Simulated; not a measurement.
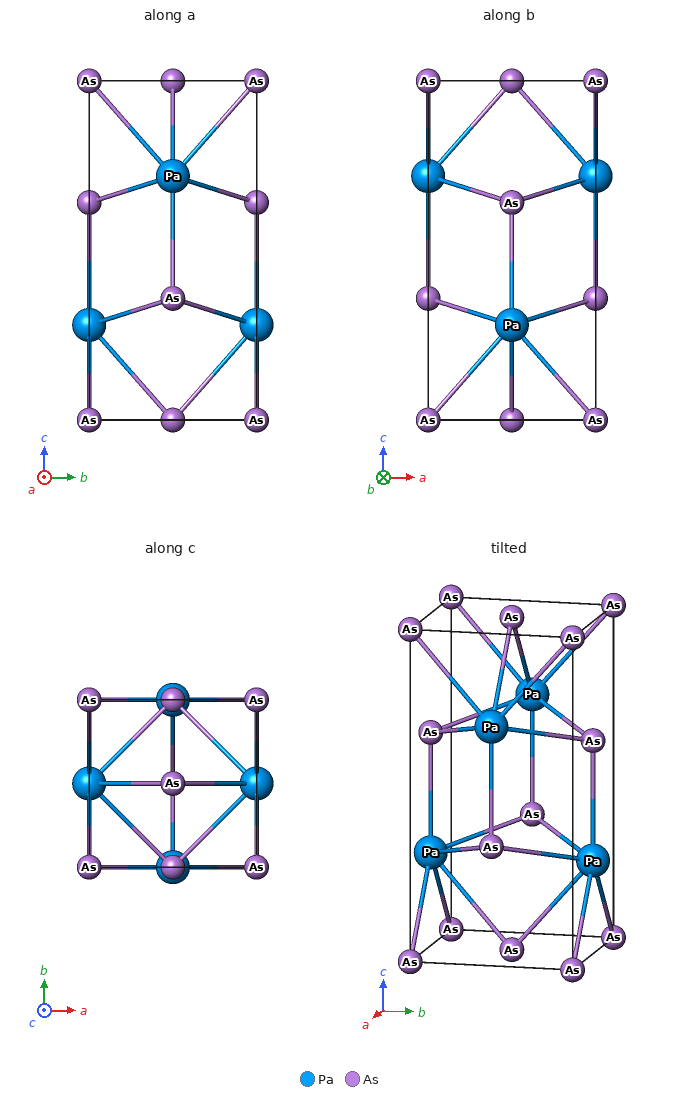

A ball-and-stick picture of a crystal structure, seen along the a axis, along the b axis, along the c axis and slightly off an axis. Atoms at the boundary of the conventional unit cell (the box) are drawn once for each face, edge or corner they touch.

Lattice parameters: a = 4.0190 Å, b = 4.0190 Å, c = 8.1421 Å, α = 90.000°, β = 90.000°, γ = 90.000°.

Question: Convert the drawing into a CIF with its space group and independent sites, with free fractional coordinates to two decimals.

Answer:
```cif
data_structure
_symmetry_space_group_name_H-M 'P 4/n m m :1'
_symmetry_Int_Tables_number 129
_cell_length_a 4.0190
_cell_length_b 4.0190
_cell_length_c 8.1421
_cell_angle_alpha 90.000
_cell_angle_beta 90.000
_cell_angle_gamma 90.000
_cell_volume 131.52
loop_
_atom_site_label
_atom_site_type_symbol
_atom_site_symmetry_multiplicity
_atom_site_Wyckoff_symbol
_atom_site_fract_x
_atom_site_fract_y
_atom_site_fract_z
_atom_site_occupancy
Pa1 Pa 2 c 0.50 0.00 0.28 1
As1 As 2 c 0.50 0.00 0.64 1
As2 As 2 a 0.00 0.00 0.00 1
```

The cell started as a structure type known for this compound. Earlier steps of the study may have refined or changed the cell and positions. It was the input of a calculation with the program.

The PBE single point with spin-orbit coupling behind this (6 atoms in its input) needed 4 min of wall time on 4 threads of Arm Neoverse V2, with a peak memory of 2.3 GiB. The command was `dft run input.yaml --threads 4 --pin off --max-ram 8192MiB --backend cpu --events-out ev --progress --plain --runs-dir out`. The host was shared, and the program was a development build.
